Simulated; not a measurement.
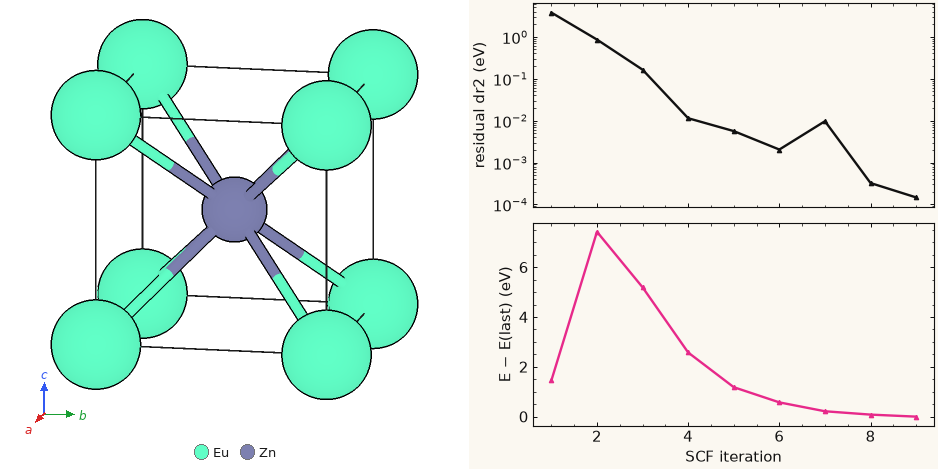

Beside the plot: the structure in its conventional cell.

Convergence history. SCF iterations of a calculation: density residual dr2, Harris–Foulkes energy less its last value. The run: EuZn (Pm-3m, 2 atoms in the cell), by DFT PBE+U, scalar-relativistic, plane waves, PAW; cutoff 420 eV, 8×8×8 k-mesh, Gaussian smearing of 0.05 eV, non-collinear spins, U = 4 eV on Eu f.

It did not finish: the time limit cut it off after 9 iterations. The residual is still falling at the last step (down to 1.5 × 10⁻⁴). The residual starts near 4 and ends near 10⁻⁴ eV.

Timing: a run of the PBE+U single point behind this was stopped at its time limit after 81 s of wall time on 4 threads of Intel Xeon Platinum 8259CL (Skylake/Cascade Lake). Shared host; development build.
